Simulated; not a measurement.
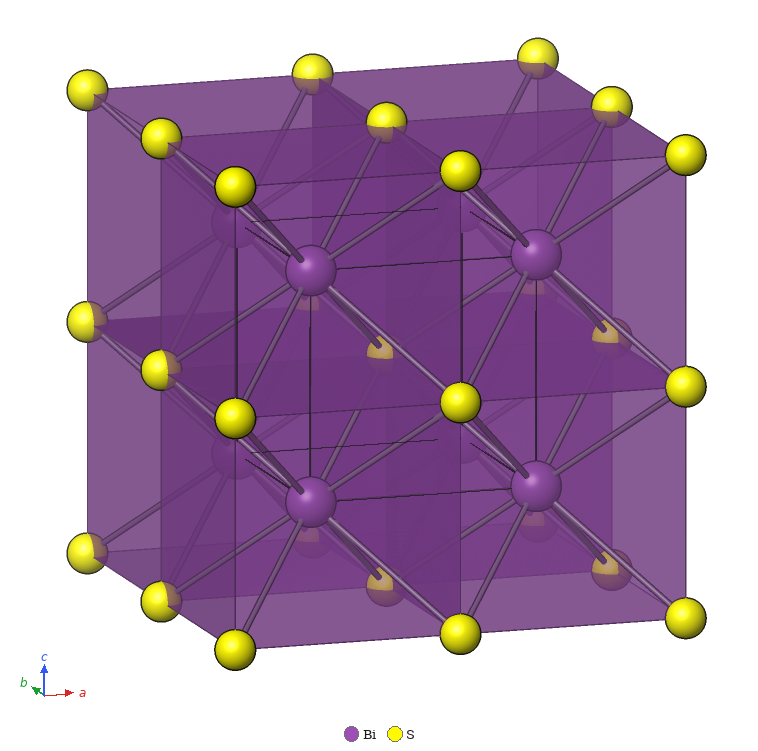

Structure drawing (polyhedral), viewed slightly off an axis. The conventional unit cell is drawn as a box. A few atoms beyond the faces are included.

BiS, caesium chloride (CsCl, B2) type, space group Pm-3m (No. 221), a = 3.580 Å, b = 3.580 Å, c = 3.580 Å, α = 90.00°, β = 90.00°, γ = 90.00°. Origin of the cell: a structure type filled with these elements by a generator (whether the compound takes this form wasn't checked). Earlier steps of the study, as a rule a relaxation of our own, may have changed the cell and positions, so they can lie some per cent off the listed ones. An electronic-structure calculation with the program was run on it.

This one geometry was computed with an electronic-structure code (DFT, plane waves, PAW) at five levels of theory: PBE with spin-orbit coupling, PBE, LDA, PBEsol and r2SCAN.

Which level gives the highest pressure at this volume, and what does that say about its equilibrium volume?

Highest: PBE with spin-orbit coupling (1.2 GPa), which points to the largest equilibrium volume. Lowest, with the smallest volume: LDA (-5.3 GPa). Levels within 0.5 GPa of each other can't be told apart.

How does the band gap change with the level of theory?

All levels give a metal, though semilocal functionals underestimate gaps and can close a small one.

Collect the results in a table.

| level | cutoff (eV) | k-mesh of the run's cell | gap (eV) | pressure (GPa) |
| --- | --- | --- | --- | --- |
| PBE with spin-orbit coupling | 420 | 10×10×10 | metal | 1.2 |
| PBE | 420 | 10×10×10 | metal | 0.0 |
| LDA | 420 | 10×10×10 | metal | -5.3 |
| PBEsol | 420 | 10×10×10 | metal | -3.7 |
| r2SCAN | 500 | 10×10×10 | metal | -0.8 |

Gaps are taken on the k-mesh, the band path or extra points of each run.

Wall-clock times with 2 atoms in the input: PBEsol single point, 0.83 s; PBE single point, 0.9 s; LDA single point, 0.94 s; r2SCAN single point, 1.8 s; PBE single point with spin-orbit coupling, 4.2 s. They ran on 2 threads of Intel Xeon 6975P-C (Granite Rapids). Launch command: `dft run input.yaml --threads 2 --pin off --max-ram 2662MiB --backend cpu --events-out ev --progress --plain --runs-dir out`. Each time covers all that its run computed. The hosts were shared with other jobs. The program was a development build.
